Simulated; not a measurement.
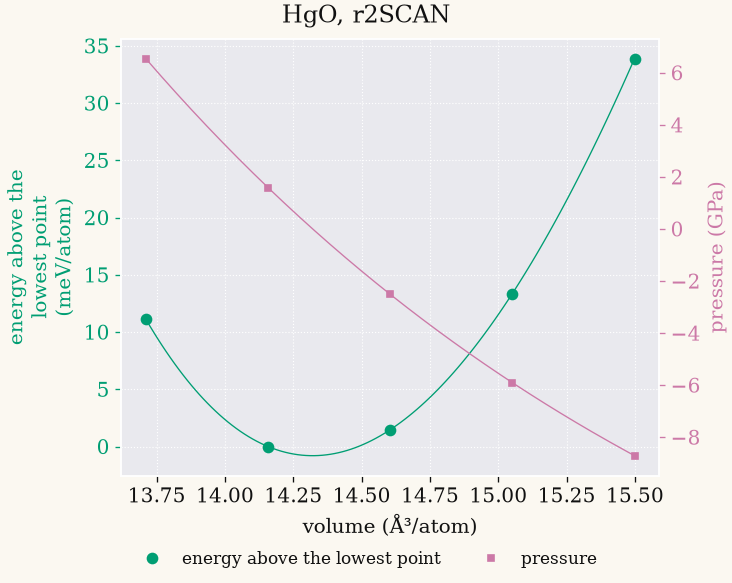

The picture above shows the energy above the lowest point and pressure against volume for HgO, space group Fm-3m (No. 225) (one of a set of cubic test structures, which need not be the stable phase).

Calculation (development build): equation of state of a cubic crystal from periodic Kohn-Sham density functional theory without spin, third-order Birch-Murnaghan fit to the free energies; pressure corrected for the finite basis. Level: r2SCAN, no spin-orbit coupling.

```csv
setting,value
structure type,rock salt
atoms in cell,2
space group number,225
lattice centring,face-centred primitive
k mesh,12×12×12
occupation method,Fermi–Dirac
occupation width,0.1 eV
wave cutoff,1050 eV
datasets,hand-made PAW
density tolerance,1e-09 eV
bands,17
density cutoff ratio,5
search for lower states,default
xc grid level,2
```

Give the fitted equation-of-state parameters.

Answer. A third-order Birch–Murnaghan fit gives V0 = 14.32 Å³/atom, B0 = 135 GPa and B′ = 5.0.

How does the pressure vary with volume?

Answer. It falls from 6.5 GPa at volume 13.71 Å³/atom to −8.7 GPa at 15.50 Å³/atom, and changes sign near 14.33 Å³/atom.

Note: cubic model structure, not the ambient form.

The computed values:

```
volume (Å³/atom)  energy above the lowest point (meV/atom)  pressure (GPa)
           13.71                                      11.1             6.5
           14.16                                       0.0             1.6
           14.60                                       1.5            -2.5
           15.05                                      13.4            -5.9
           15.50                                      33.9            -8.7
```
